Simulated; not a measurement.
**Single-point calculation, with input and output: ZnH$_{2}$O$_{2}$**

- system: ZnH$_{2}$O$_{2}$ (5 atoms in the cell)
- method: DFT PBE, scalar-relativistic, plane waves, PAW, no spin polarisation

The structure was made by a generator, so it may or may not be a known phase. Figures and captions count atoms from 1; the log counts them from 0 in places.

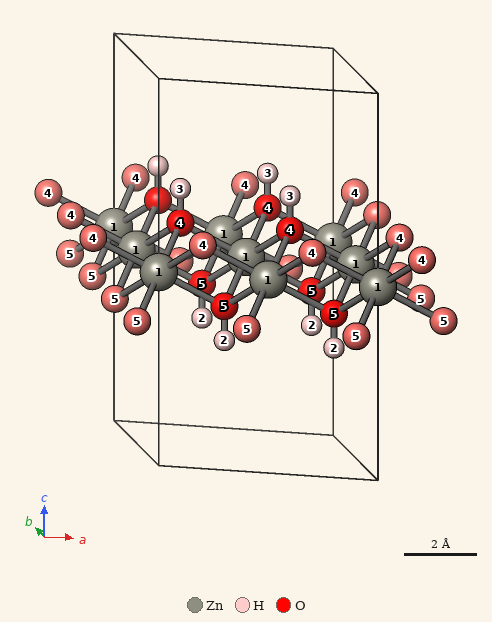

*The structure as given in the input (ball-and-stick view of the 2 × 2 repeat of the cell, with the vacuum cut short, seen slightly off an axis; neighbours outside the cell are drawn fainter; atoms are numbered from 1 in the order of the input).*

## The input
```yaml
crystal:
  lattice:
    - [3.239322, 0.0, 0.0]
    - [-1.619661, 2.805335, 0.0]
    - [0.0, 0.0, 19.0]
  atoms:
    - { symbol: Zn, position: [0.0, 0.0, 0.5] }
    - { symbol: H, position: [0.66666667, 0.33333333, 0.39344026] }
    - { symbol: H, position: [0.33333333, 0.66666667, 0.60655974] }
    - { symbol: O, position: [0.33333333, 0.66666667, 0.55518884] }
    - { symbol: O, position: [0.66666667, 0.33333333, 0.44481116] }
  periodic: [true, true, false]
basis:
  ecutwfc: 420
kpoints:
  mp_grid: { grid: [6, 6, 1] }
hamiltonian:
  xc: pbe
scf:
  occupations: { method: gaussian, width: 0.1 }
  lower_state_search: "off"
output:
  forces: true
  stress: true
  eigenvalues: true
```

Run on 1 thread of Intel Xeon @ 2.50GHz (Skylake/Cascade Lake), 64 GiB of memory available, shared host.

Launched with:
```bash
dft run input.yaml --threads 1 --pin off --max-ram 2048MiB --backend cpu --events-out ev --progress --plain --runs-dir out
```

## Log
```
Warning: crystal.periodic: the lattice vector that does not repeat stood 0.000° off the slab's normal, 19.000 Å along it as the deck builds it. The run solves the slab on a vector along the normal, 31.899 Å long, with every atom where it was (on the deck's vector they left 14.95 Å outside them, and the widest stretch free of ions among them is 1.05 Å). A fractional position that the run reports is one of the run's cell, which starts as this one, and not of the deck's: it goes into a deck with that cell's vectors. The slab on that cell runs as it stands in a deck that lists each atom with its symbol and moment, types crystal.periodic and leaves out crystal.checkpoint, crystal.saddle_side, crystal.structure_sha256, crystal.space_group, crystal.setting, crystal.reduce_to_primitive, crystal.supercell, crystal.defects and each atom's wyckoff. Where those keys changed the vectors of the plane, lay the indices of each lattice_plane and lattice_line anew on these rows. Along the normal they count this vector already. An outside_sphere can name other atoms there (type this run's as sites). In the order of the run's atom list the slab is: crystal.lattice: [[3.239322, 0.0, 0.0], [-1.619661, 2.805335, 0.0], [0.0, -0.0, 31.898540240000003]]; position: [0.0, 0.0, 0.2978192709924459]; position: [0.6666666699999999, 0.3333333299999999, 0.23434818282455672]; position: [0.3333333299999999, 0.6666666699999999, 0.36129035916033503]; position: [0.3333333299999999, 0.6666666699999999, 0.3306918711838834]; position: [0.6666666699999999, 0.3333333299999999, 0.2649466708010084];
crystal.periodic: the lattice vector that does not repeat stood 0.000° off the slab's normal, 19.000 Å along it as the deck builds it. The run solves the slab on a vector along the normal, 31.899 Å long, with every atom where it was (on the deck's vector they left 14.95 Å outside them, and the widest stretch free of ions among them is 1.05 Å). A fractional position that the run reports is one of the run's cell, which starts as this one, and not of the deck's: it goes into a deck with that cell's vectors. The slab on that cell runs as it stands in a deck that lists each atom with its symbol and moment, types crystal.periodic and leaves out crystal.checkpoint, crystal.saddle_side, crystal.structure_sha256, crystal.space_group, crystal.setting, crystal.reduce_to_primitive, crystal.supercell, crystal.defects and each atom's wyckoff. Where those keys changed the vectors of the plane, lay the indices of each lattice_plane and lattice_line anew on these rows. Along the normal they count this vector already. An outside_sphere can name other atoms there (type this run's as sites). In the order of the run's atom list the slab is: crystal.lattice: [[3.239322, 0.0, 0.0], [-1.619661, 2.805335, 0.0], [0.0, -0.0, 31.898540240000003]]; position: [0.0, 0.0, 0.2978192709924459]; position: [0.6666666699999999, 0.3333333299999999, 0.23434818282455672]; position: [0.3333333299999999, 0.6666666699999999, 0.36129035916033503]; position: [0.3333333299999999, 0.6666666699999999, 0.3306918711838834]; position: [0.6666666699999999, 0.3333333299999999, 0.2649466708010084];
Engine: dft, x86_64-unknown-linux-gnu
Pseudopotentials: kind: paw
Pseudopotential: Zn, paw, valence charge 12, recommended cutoff 420 eV (normal), Zn.paw
Pseudopotential: H, paw, valence charge 1, recommended cutoff 420 eV (normal), H.paw
Pseudopotential: O, paw, valence charge 6, recommended cutoff 420 eV (normal), O.paw
Functional definition: PBE
  parameter kappa = 0.804
  parameter beta = 0.06672455060314922
  exchange = pbe_x(kappa = kappa, mu = beta*pi^2/3)
  correlation = pbe_c(beta = beta)
Crystal: 5 atoms, lattice volume = 289.874 Å³
Basis set: ecut = 420 eV, 5795 PW (Γ), exchange–correlation on 48×48×432 points (8 copies of the dense FFT grid, shifted against one another)
Bands: 18, of which v1, the nominal top of the filled ones, is band 13 counted from 1 (12 counted from 0)
Symmetry: 12 space group operations
Space group: P-3m1 (ITA 164), of the structure as read, at distance tolerance 6.6e-5 Å
k-points: 7 of 36
Non-local potential: Zn, projectors of the file, l = 0: 2, l = 1: 2, l = 2: 3, l = 3: 1
Non-local potential: H, projectors of the file, l = 0: 2, l = 1: 1
Non-local potential: O, projectors of the file, l = 0: 2, l = 1: 2, l = 2: 1
PAW form: soft (Blöchl's): semilocal exchange-correlation on the pseudo side does not see the compensation charge
PAW one-centre angular grid: Zn, 590 points (default); XC on 64 Gauss nodes
PAW one-centre angular grid: H, 110 points (default); XC on 64 Gauss nodes
PAW one-centre angular grid: O, 110 points (default); XC on 64 Gauss nodes
Initial density: superposition of atomic densities (neutral atoms: chi_scale 0, normalization atom), corrected by the library's trained network
Initial wavefunctions: pseudopotential atomic-orbital guess
Functional: x = pbe(κ = 0.804, μ = 0.2195149727645171), c = pbe(β = 0.06672455060314922)
SCF iter   1: F=—  HF=-4486.212206 eV  |F-HF|=—  |Δ(HF+E_count)|=         —  Δρ=1.29e-3  dr2=5.45e-3  ethr=1.77e-3  ⟨swp⟩=6.1  Hψ=715  notcnv=0
preconditioner: auto → Resta (q_TF=auto, 1.825 Å⁻¹)  ε∞=1.9  [insulator: Δε(μ)=2.414 eV  Ē_g=11.934 eV  σ=0.100 eV  W_gap=1.00  n_scr=18 (ndim 8)  ℏωp=11.1 eV  f_vac=0.814  D(μ)=0.00/eV (n_scr^D=0)  ε∞_Penn≈1.9  vacuum switching on, ρ_ref=1.0e-2 e/Å³]
SCF iter   2: F=—  HF=-4486.210626 eV  |F-HF|=—  |Δ(HF+E_count)|=   1.58e-3  Δρ=7.17e-4  dr2=1.53e-3  ethr=2.09e-5  ⟨swp⟩=2.3  Hψ=287  notcnv=0  defer=2
SCF iter   3: F=—  HF=-4486.210426 eV  |F-HF|=—  |Δ(HF+E_count)|=   1.99e-4  Δρ=4.89e-4  dr2=6.91e-4  ethr=5.90e-6  ⟨swp⟩=2.0  Hψ=210  notcnv=0  defer=2
SCF iter   4: F=—  HF=-4486.210263 eV  |F-HF|=—  |Δ(HF+E_count)|=   1.63e-4  Δρ=5.87e-5  dr2=6.05e-6  ethr=2.66e-6  ⟨swp⟩=2.0  Hψ=196  notcnv=0  defer=2
SCF iter   5: F=—  HF=-4486.210253 eV  |F-HF|=—  |Δ(HF+E_count)|=   1.01e-5  Δρ=3.15e-5  dr2=2.00e-6  ethr=2.33e-8  ⟨swp⟩=2.7  Hψ=237  notcnv=0  defer=7
SCF iter   6: F=—  HF=-4486.210256 eV  |F-HF|=—  |Δ(HF+E_count)|=   2.57e-6  Δρ=1.34e-5  dr2=3.82e-7  ethr=7.69e-9  ⟨swp⟩=2.1  Hψ=197  notcnv=0  defer=7
SCF iter   7: F=-4486.210256 eV  HF=-4486.210256 eV  |F-HF|=2.20e-8  |Δ(HF+E_count)|=   3.74e-8  Δρ=2.03e-6  dr2=8.78e-9  ethr=3.85e-10  ⟨swp⟩=13.0  Hψ=763  notcnv=0
SCF 1 converged in 7 iterations: F = -4486.210256 eV  dr2 = 8.78e-9
  greatest PAW one-centre occupation: 0.993 electrons in one spin orbital (limit 2), on the Zn atom at site 0 (counted from 0), in its partial waves of l = 2
SCF converged after 7 iterations
Free energy (F): -4486.210256 eV
Harris-Foulkes:  -4486.210256 eV  (|F-HF|=2.20e-8)
Internal energy: -4486.210256 eV  (E = F + TS)
E sigma→0 (E₀):  -4486.210256 eV
Fermi energy:    -2.861278 eV
--- Per-component energies (eV) ---
  E_band       = -252.656181
  E_kinetic    = 507.524599
  E_local      = -48608.748972  (includes V_loc(G=0)·N_el)
  E_nonlocal   = 722.006965
  E_hartree    = 23934.585764
  E_xc         = -299.691184
  E_vxc        = -259.550730  (∫ρ·V_xc dr)
  E_paw        = -2153.151522  (= ΣΔE_a)
  E_vpaw       = -483.064410  (= ΣTr[D̂ρ^β])
  E_aug_tail   = 0.001959  (compensation charges beyond the density's cutoff)
  E_ewald      = 21411.262136
  E_smearing   = -0.000000  (= −TS)
  E_closure    = -0.000000  (closes the sum)
  Σ components = -4486.210256   (vs F -4486.210256, Δ=0.00e0)
--- Forces (eV/Å), atoms counted from 1 ---
  atom   1  Zn     0.00000000     0.00000000     0.00000000
  atom   2  H      0.00000000     0.00000000     0.44036281
  atom   3  H     -0.00000000    -0.00000000    -0.44036281
  atom   4  O      0.00000000     0.00000000     0.20626759
  atom   5  O     -0.00000000    -0.00000000    -0.20626759
  max |Σ_I F_I| component: 2.78e-17 eV/Å
--- 2D stress c σ (N/m, compression-positive) ---
       -0.479513       0.000000       0.000000
        0.000000      -0.479513       0.000000
        0.000000       0.000000       0.000000
  P = ½ c Tr σ = -0.4795 N/m
--- Band table (eV; the first three rows and the last of 7) ---
  k-point 0: bands = ["-22.5848", "-22.0055", "-11.3968", "-8.8900", "-8.6585", "-8.6585", "-7.7679", "-7.7679", "-7.5645", "-4.9492", "-4.9492", "-4.0383", "-4.0383", "-1.6874 (-1.6874°)", "-0.8957 (-0.8958°)", "0.1291", "0.2691", "0.7065"]
  k-point 1: bands = ["-22.4679", "-21.9729", "-11.1913", "-9.4692", "-8.5700", "-7.9584", "-7.8731", "-7.8088", "-7.6179", "-5.7537", "-5.1527", "-4.6564", "-4.0686", "-0.8646 (-0.8646°)", "-0.3839 (-0.3840°)", "0.7005", "0.7998", "1.3045"]
  k-point 2: bands = ["-22.2076", "-21.9234", "-10.6880", "-9.8822", "-8.4439", "-8.3411", "-7.7626", "-7.7113", "-7.3058", "-6.6349", "-5.6819", "-5.6771", "-4.0674", "0.7772 (0.7772°)", "1.0001 (1.0001°)", "2.3031", "2.3657", "2.8151"]
  k-point 6: bands = ["-21.9451", "-21.9451", "-10.0529", "-10.0529", "-8.4521", "-8.4521", "-8.0320", "-7.6325", "-7.3269", "-7.3269", "-6.1352", "-5.1906", "-5.1906", "3.7028", "3.7028", "4.0196", "5.0371", "5.1566"]
  ° read free of the cell's end (the report's vacuum.weakly_bound_levels)
```

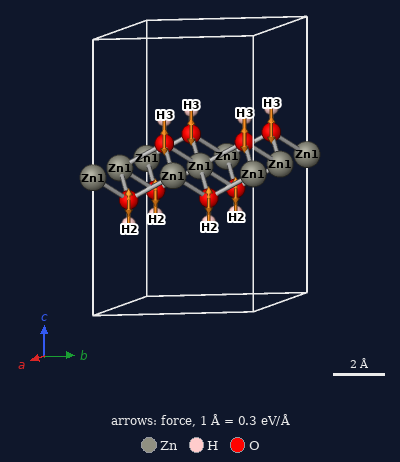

*Forces on the atoms as orange arrows (ball-and-stick view of the 2 × 2 repeat of the cell, with the vacuum cut short, seen slightly off an axis; atoms are numbered from 1 in the order of the input).*

The largest act on H2, H3 (0.44 eV/Å); O4, O5 (0.21 eV/Å). The geometry is not a stationary point of this energy.

## Summary

| quantity | value |
| --- | --- |
| outcome | converged |
| electrons treated | 26 |
| free energy | −4486.2103 eV |
| Fermi energy | −2.861 eV |
| gap on the k-point mesh | 2.35 eV |
| largest force (length of the vector) | 0.440 eV/Å |
| wall time | 3.9 s |
| peak memory | 0.5 GiB |
